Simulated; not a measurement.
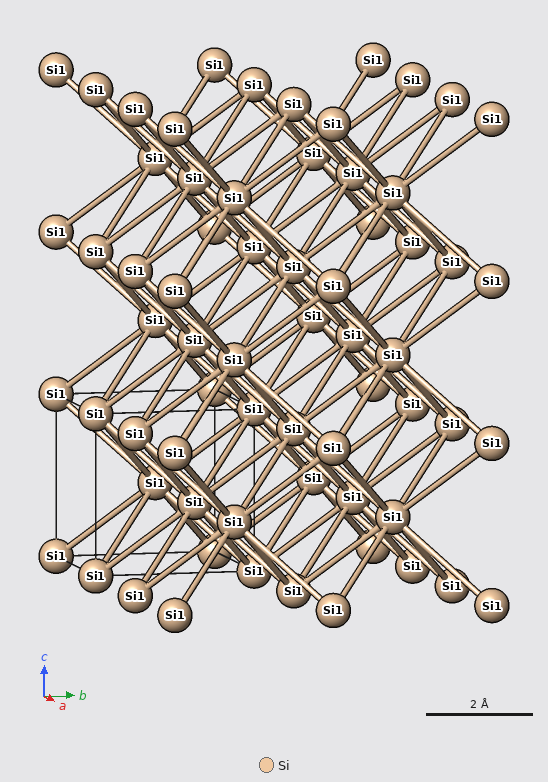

Fig. 1: The input geometry of run 1 (ball-and-stick view of the cell 2 times as large as that of the calculation, set on its symmetry axes, repeated 3 × 2 × 3, seen slightly off an axis; atoms are numbered from 1 in the order of the input). Near neighbours in the crystal (not all of them lie inside the picture): Si has 8 Si at 2.69 Å.

# Two runs on Si

System: Si (Im-3m, 1 atom in the cell).
Method of run 1: DFT with r2SCAN, PAW plane waves, no spin polarisation.

The structure is a generated one, with these elements put on the sites of a known structure type; it need not be a known phase. Text and figures count atoms from 1; the logs count them from 0 in places.

Input file, run 1:
```yaml
crystal:
  lattice:
    - [-1.553154, 1.553154, 1.553154]
    - [1.553154, -1.553154, 1.553154]
    - [1.553154, 1.553154, -1.553154]
  atoms:
    - { symbol: Si, position: [0.0, 0.0, 0.0] }
  symmetry: { tolerance: 0.0003 }
kpoints:
  mp_grid: { grid: [8, 8, 8], shift: [0, 0, 0] }
magnetization:
  spin_polarized: false
scf:
  occupations: { method: fermi_dirac }
hamiltonian:
  pseudopotentials: { kind: paw }
  xc: r2scan
basis:
  ecutwfc: 500
output:
  forces: true
  stress: true
  eigenvalues: true
```

Command:
```bash
dft run input.yaml --threads 1 --pin off --max-ram 2560MiB --backend cpu --events-out ev --progress --plain --runs-dir out
```

Hardware: 1 thread of Intel Xeon (Granite Rapids), 64 GiB of memory available, shared host.

Output, shortened to warnings, some set-up lines, iterations and results (run 1):
```
Basis set: ecut = 500 eV, 381 PW (Γ), exchange–correlation on 80×80×80 points (64 copies of the dense FFT grid, shifted against one another)
Symmetry: 48 space group operations
k-points: 29 of 512
Initial density: superposition of atomic densities (neutral atoms: chi_scale 0, normalization atom), corrected by the library's trained network
[...]
SCF iter   1: F=—  HF=-638.330706 eV  |F-HF|=—  |Δ(HF+E_count)|=         —  Δρ=5.26e-3  dr2=4.12e-3  dr2_τ=2.91e-3  ethr=1.77e-3  ⟨swp⟩=5.3  Hψ=1685  notcnv=0
SCF iter   2: F=—  HF=-638.336706 eV  |F-HF|=—  |Δ(HF+E_count)|=   6.00e-3  Δρ=2.81e-3  dr2=1.15e-3  dr2_τ=1.97e-6  ethr=1.03e-4  ⟨swp⟩=2.8  Hψ=555  notcnv=0  defer=5
SCF iter   3: F=—  HF=-638.336590 eV  |F-HF|=—  |Δ(HF+E_count)|=   1.16e-4  Δρ=3.37e-4  dr2=1.61e-5  dr2_τ=6.20e-7  ethr=2.88e-5  ⟨swp⟩=1.0  Hψ=169  notcnv=0  defer=5
SCF iter   4: F=—  HF=-638.336598 eV  |F-HF|=—  |Δ(HF+E_count)|=   8.16e-6  Δρ=5.53e-5  dr2=2.45e-7  dr2_τ=9.11e-9  ethr=4.03e-7  ⟨swp⟩=2.0  Hψ=226  notcnv=0  defer=5
SCF iter   5: F=-638.336598 eV  HF=-638.336598 eV  |F-HF|=3.78e-8  |Δ(HF+E_count)|=   6.19e-7  Δρ=1.63e-5  dr2=2.40e-8  dr2_τ=7.24e-10  ethr=6.12e-9  ⟨swp⟩=2.0  Hψ=227  …
SCF iter   6: F=-638.336598 eV  HF=-638.336598 eV  |F-HF|=1.77e-10  |Δ(HF+E_count)|=   4.49e-8  Δρ=1.13e-6  dr2=1.01e-10  dr2_τ=2.73e-12  ethr=6.00e-10  ⟨swp⟩=2.5  Hψ=605  …
SCF 1 converged in 6 iterations: F = -638.336598 eV  dr2 = 1.01e-10
SCF converged after 6 iterations
Free energy (F): -638.336598 eV
Harris-Foulkes:  -638.336598 eV  (|F-HF|=1.77e-10)
Internal energy: -638.308041 eV  (E = F + TS)
E sigma→0 (E₀):  -638.322320 eV
Entropy (-TS):   -0.028557 eV (-28.557 meV/atom)
Fermi energy:    10.235546 eV
--- Per-component energies (eV) ---
  E_band       = 17.430334
  E_kinetic    = 40.254840
  E_local      = 2.449407  (includes V_loc(G=0)·N_el)
  E_nonlocal   = 24.194827
  E_hartree    = 0.404665
  E_xc         = -51.746870
  E_vxc        = -50.730290  (∫ρ·V_xc dr)
  E_paw        = -518.827823  (= ΣΔE_a)
  E_vpaw       = -1.842001  (= ΣTr[D̂ρ^β])
  E_aug_tail   = 0.000005  (compensation charges beyond the density's cutoff)
  E_vtau       = 2.294214  (kinetic-family band-sum trace: ∫τ·v_τ [+ j·A + Jᵃ·Aᵃ] dr)
  E_ewald      = -134.960658
  E_core_change = -0.076433  (= ΣΔE_core)
  E_smearing   = -0.028557  (= −TS)
  E_closure    = -0.000000  (closes the sum)
  Σ components = -638.336598   (vs F -638.336598, Δ=0.00e0)
--- Forces (eV/Å), atoms counted from 1 ---
  atom   1  Si    -0.00000000    -0.00000000    -0.00000000
  max |Σ_I F_I| component: 2.38e-33 eV/Å
--- Stress (GPa, compression-positive) ---
       -5.116938       0.000000       0.000000
       -0.000000      -5.116938      -0.000000
        0.000000      -0.000000      -5.116938
  P = ⅓ Tr σ = -5.1169 GPa (-51.169 kbar)
```

For run 2 the input was changed thus:
```diff
-  occupations: { method: fermi_dirac }
+  occupations: { method: fermi_dirac, width: 0.01 }
```

How does run 2 compare with run 1?

The energy of run 2 (smearing taken to zero) is 7.3 meV per atom higher, which measures how much it depends on this numerical setting. The pressure goes from −5.12 to −5.44 GPa. The number of SCF iterations is the same.

Output, shortened to warnings, some set-up lines, iterations and results (run 2):
```
Basis set: ecut = 500 eV, 381 PW (Γ), exchange–correlation on 80×80×80 points (64 copies of the dense FFT grid, shifted against one another)
Symmetry: 48 space group operations
k-points: 29 of 512
Initial density: superposition of atomic densities (neutral atoms: chi_scale 0, normalization atom), corrected by the library's trained network
[...]
SCF iter   1: F=—  HF=-638.309087 eV  |F-HF|=—  |Δ(HF+E_count)|=         —  Δρ=5.42e-3  dr2=4.32e-3  dr2_τ=2.94e-3  ethr=1.77e-3  ⟨swp⟩=5.9  Hψ=1835  notcnv=0
SCF iter   2: F=—  HF=-638.315381 eV  |F-HF|=—  |Δ(HF+E_count)|=   6.29e-3  Δρ=2.88e-3  dr2=1.20e-3  dr2_τ=1.97e-6  ethr=1.08e-4  ⟨swp⟩=2.9  Hψ=563  notcnv=0  defer=10
SCF iter   3: F=—  HF=-638.315277 eV  |F-HF|=—  |Δ(HF+E_count)|=   1.04e-4  Δρ=3.25e-4  dr2=1.51e-5  dr2_τ=5.97e-7  ethr=3.00e-5  ⟨swp⟩=2.0  Hψ=270  notcnv=0  defer=10
SCF iter   4: F=—  HF=-638.315285 eV  |F-HF|=—  |Δ(HF+E_count)|=   8.02e-6  Δρ=4.44e-5  dr2=1.36e-7  dr2_τ=5.62e-9  ethr=3.77e-7  ⟨swp⟩=2.0  Hψ=220  notcnv=0  defer=10
SCF iter   5: F=-638.315286 eV  HF=-638.315286 eV  |F-HF|=2.43e-8  |Δ(HF+E_count)|=   4.73e-7  Δρ=1.26e-5  dr2=1.38e-8  dr2_τ=4.24e-10  ethr=3.40e-9  ⟨swp⟩=2.0  Hψ=222  …
SCF iter   6: F=-638.315286 eV  HF=-638.315286 eV  |F-HF|=1.71e-10  |Δ(HF+E_count)|=   2.88e-8  Δρ=1.07e-6  dr2=8.99e-11  dr2_τ=2.83e-12  ethr=3.45e-10  ⟨swp⟩=3.0  Hψ=651  …
SCF 1 converged in 6 iterations: F = -638.315286 eV  dr2 = 8.99e-11
SCF converged after 6 iterations
Free energy (F): -638.315286 eV
Harris-Foulkes:  -638.315286 eV  (|F-HF|=1.71e-10)
Internal energy: -638.314665 eV  (E = F + TS)
E sigma→0 (E₀):  -638.314975 eV
Entropy (-TS):   -0.000621 eV (-0.621 meV/atom)
Fermi energy:    10.226669 eV
--- Per-component energies (eV) ---
  E_band       = 17.426065
  E_kinetic    = 40.254345
  E_local      = 2.472416  (includes V_loc(G=0)·N_el)
  E_nonlocal   = 24.163674
  E_hartree    = 0.405101
  E_xc         = -51.736139
  E_vxc        = -50.712416  (∫ρ·V_xc dr)
  E_paw        = -518.836975  (= ΣΔE_a)
  E_vpaw       = -1.852415  (= ΣTr[D̂ρ^β])
  E_aug_tail   = 0.000005  (compensation charges beyond the density's cutoff)
  E_vtau       = 2.290252  (kinetic-family band-sum trace: ∫τ·v_τ [+ j·A + Jᵃ·Aᵃ] dr)
  E_ewald      = -134.960658
  E_core_change = -0.076433  (= ΣΔE_core)
  E_smearing   = -0.000621  (= −TS)
  E_closure    = 0.000000  (closes the sum)
  Σ components = -638.315286   (vs F -638.315286, Δ=0.00e0)
--- Forces (eV/Å), atoms counted from 1 ---
  atom   1  Si    -0.00000000    -0.00000000     0.00000000
  max |Σ_I F_I| component: 1.16e-33 eV/Å
--- Stress (GPa, compression-positive) ---
       -5.444561      -0.000000      -0.000000
        0.000000      -5.444561      -0.000000
        0.000000      -0.000000      -5.444561
  P = ⅓ Tr σ = -5.4446 GPa (-54.446 kbar)
```

The two runs side by side:

| quantity | run 1 | run 2 |
| --- | --- | --- |
| outcome | converged | converged |
| free energy per atom (eV) | −638.3366 | −638.3153 |
| energy per atom, smearing taken to zero (eV) | −638.3223 | −638.3150 |
| pressure (GPa) | −5.12 | −5.44 |
| largest force (eV/Å) | 0.000 | 0.000 |
| SCF iterations | 6 | 6 |
| irreducible k-points | 29 | 29 |
| plane waves at Γ | 381 | 381 |

For run 1: The cell is under a tension of 5.1 GPa at this level, so it is not at its volume of zero pressure. For run 2: The cell is under a tension of 5.4 GPa at this level, so it is not at its volume of zero pressure.

Of two timed runs behind this, the shorter took 0.45 s of wall time and the longer 0.46 s, on one thread of Intel Xeon 6975P-C (Granite Rapids). The machines were shared, and the program was a development build.
